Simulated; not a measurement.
System: Te, space group Fd-3m (No. 227).

The given structure:
```
CELL_PARAMETERS angstrom
0.00000 3.59343 3.59343
3.59343 0.00000 3.59343
3.59343 3.59343 0.00000
ATOMIC_POSITIONS crystal
Te 0.12500 0.12500 0.12500
Te 0.87500 0.87500 0.87500
```

One of the inputs:
```
crystal:
  lattice:
    - [0.0, 3.5448612378, 3.5448612378]
    - [3.5448612378, 0.0, 3.5448612378]
    - [3.5448612378, 3.5448612378, 0.0]
  atoms:
    - { symbol: Te, position: [0.125, 0.125, 0.125] }
    - { symbol: Te, position: [0.875, 0.875, 0.875] }
hamiltonian:
  xc: pbe
  pseudopotentials:
    kind: paw
    paw:
      Te: "pseudopotentials/Te.paw"
basis:
  ecutwfc: 420
  fft_grid_basis: typed
kpoints:
  mp_grid: { grid: [9, 9, 9], shift: [0, 0, 0] }
magnetization:
  spin_polarized: false
scf:
  occupations: { method: fermi_dirac, width: 0.1 }
  lower_state_search: "off"
output:
  stress: true
```

Command:
```bash
dft run input.yaml --threads 1 --pin off --max-ram 3584MiB --backend cpu --events-out ev --progress --plain --runs-dir out
```

Method: plane-wave DFT, scalar-relativistic PAW made under PBE with cores redone for the functional, no dispersion; the given relaxed cell is scaled uniformly, energy at zero smearing counts from the unscaled cell, pressure at the given Fermi-Dirac smearing is positive in compression. Level: PBE, no spin polarisation.

| setting | value |
| --- | --- |
| wave cutoff | 420 eV |
| smearing width | 0.1 eV |
| k mesh | 9×9×9 |

V(given) is 46.40 Å³/atom.

Predict the energy change per atom and pressure against V/V(given). The V/V(given) takes the values 0.88, 0.92, 0.96, 1.00, 1.04, 1.08, 1.12.

A third-order Birch–Murnaghan fit gives V0 = 46.39 Å³/atom, B0 = 26.6 GPa and B′ = 4.3. The energy change per atom is 69.17 meV at V/V(given) 0.88 and 45.57 meV at 1.12; the lowest computed point is at V/V(given) 1.00 (0.00 meV), and no other minimum shows. The pressure falls from 4.46 GPa at V/V(given) 0.88 to −2.34 GPa at 1.12, and changes sign near 1.00.

```json
{"V/V(given)": "0.88", "energy change per atom (meV)": "69.17", "pressure (GPa)": "4.46"}
{"V/V(given)": "0.92", "energy change per atom (meV)": "28.38", "pressure (GPa)": "2.65"}
{"V/V(given)": "0.96", "energy change per atom (meV)": "6.53", "pressure (GPa)": "1.18"}
{"V/V(given)": "1.00", "energy change per atom (meV)": "0.00", "pressure (GPa)": "0.00"}
{"V/V(given)": "1.04", "energy change per atom (meV)": "5.85", "pressure (GPa)": "-0.95"}
{"V/V(given)": "1.08", "energy change per atom (meV)": "21.70", "pressure (GPa)": "-1.72"}
{"V/V(given)": "1.12", "energy change per atom (meV)": "45.57", "pressure (GPa)": "-2.34"}
```

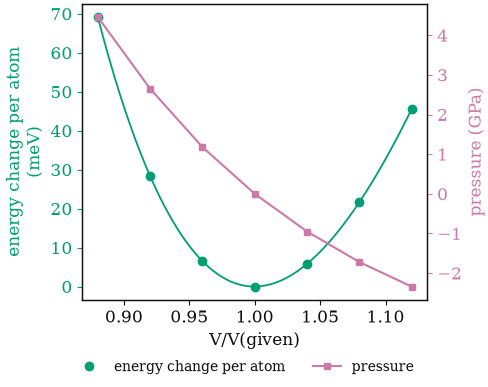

Cost: 7 timed runs behind this (PBE equation of state; inputs of 2 atoms) took 3.2 to 4.6 s of wall time each (median 3.5 s), on one thread of Intel Xeon Platinum 8259CL (Skylake/Cascade Lake). The hosts were shared, so the times are rough. The program was a development build.
